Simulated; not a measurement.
System: Al₂InAs₃ (ordered alloy on zincblende lattice), space group I-4m2 (No. 119), 6 atoms in the primitive cell, relaxed with r2SCAN; a = 4.109 Å, c = 17.482 Å (tetragonal axes). Run without spin-orbit coupling: PBE, built-in PAW set, 8×8×8 k mesh, 420 eV cutoff, Fermi-Dirac smearing of 0.02 eV. Run with it: PBE, built-in PAW set, 8×8×8 k mesh, 420 eV cutoff, Fermi-Dirac smearing of 0.02 eV. Neither carries moments.

Without spin-orbit coupling the direct gap is 1.04 eV at Γ.

What does spin-orbit coupling change near the gap?

Answer. Without it a twofold level lies 0.196 eV above a single one. The coupling mixes them into three pairs, the lower two 0.096 and 0.417 eV under the top one. The vertical gap goes from 1.04 to 0.94 eV at Γ. The smallest gap over all k points computed narrows from 1.04 eV (valence top at Γ, conduction bottom at Γ) to 0.94 eV.

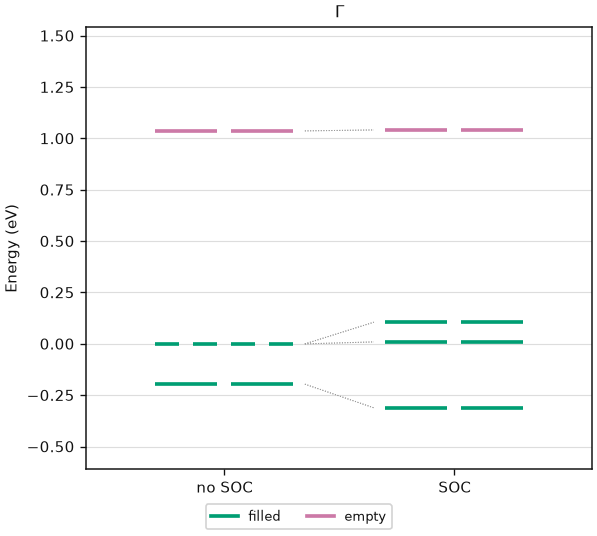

Levels at Γ, each bar one state with spin counted. Zero is the valence top without spin-orbit coupling, and the two sets are aligned on the mean of the six top valence states at Γ.

LDA, GGA and most meta-GGA functionals understate gaps. The cell was built by a generator and needn't be a form met in nature.

Timing: of two timed runs behind this (inputs of 6 atoms), the shorter needed 15 s of wall time and the longer 64 s, on 4 threads of Arm Neoverse V2. For example: PBE band structure, 15 s. Launch command: `dft run input.yaml --threads 4 --pin off --max-ram 6451MiB --backend cpu --events-out ev --progress --plain --runs-dir out`. The hosts were shared, and the program was a development build.
